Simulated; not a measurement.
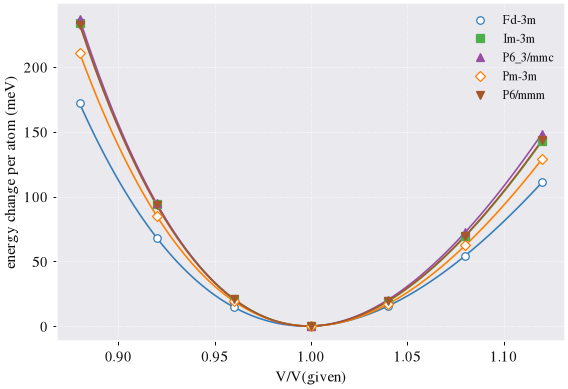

The figure shows the energy change per atom against V/V(given), with one curve for each structure, for Pt. Each energy curve has its own zero, so the curves don't rank the structures.

How it was computed, with an electronic-structure code: plane-wave DFT, scalar-relativistic PAW made under PBE with cores redone for the functional, no dispersion; the given relaxed cell is scaled uniformly, energy at zero smearing counts from the unscaled cell, pressure at the given Fermi-Dirac smearing is positive in compression. Level: r2SCAN, no spin polarisation.

| setting | value |
| --- | --- |
| wave cutoff | 500 eV |
| smearing width | 0.1 eV |

Settings that differ: Fd-3m: k mesh 11×11×11; Im-3m: k mesh 16×16×16; P6_3/mmc: k mesh 15×15×4; Pm-3m: k mesh 14×14×14; P6/mmm: k mesh 9×9×13; V(given) differs: Fd-3m 23.45 Å³/atom, Im-3m 15.49 Å³/atom, P6_3/mmc 15.36 Å³/atom, Pm-3m 17.66 Å³/atom, P6/mmm 15.68 Å³/atom.

Give the values behind the plot as a table.

Fd-3m:
```tsv
V/V(given)	energy change per atom (meV)
0.88	172
0.92	68
0.96	15
1.00	0
1.04	15
1.08	54
1.12	111
```

Im-3m:
```tsv
V/V(given)	energy change per atom (meV)
0.88	234
0.92	94
0.96	21
1.00	0
1.04	19
1.08	69
1.12	143
```

P6_3/mmc:
```tsv
V/V(given)	energy change per atom (meV)
0.88	237
0.92	95
0.96	21
1.00	0
1.04	20
1.08	72
1.12	149
```

Pm-3m:
```tsv
V/V(given)	energy change per atom (meV)
0.88	211
0.92	85
0.96	19
1.00	0
1.04	17
1.08	62
1.12	129
```

P6/mmm:
```tsv
V/V(given)	energy change per atom (meV)
0.88	233
0.92	93
0.96	21
1.00	0
1.04	19
1.08	70
1.12	144
```

Cost: 35 timed runs behind this (r2SCAN equation of state) needed 4 to 33 s of wall time each (median 12 s), on one thread of Intel Xeon Platinum 8259CL (Skylake/Cascade Lake). Launch command: `dft run input.yaml --threads 1 --pin off --max-ram 3584MiB --backend cpu --events-out ev --progress --plain --runs-dir out`. The hosts were shared, so the times are rough. The program was a development build.
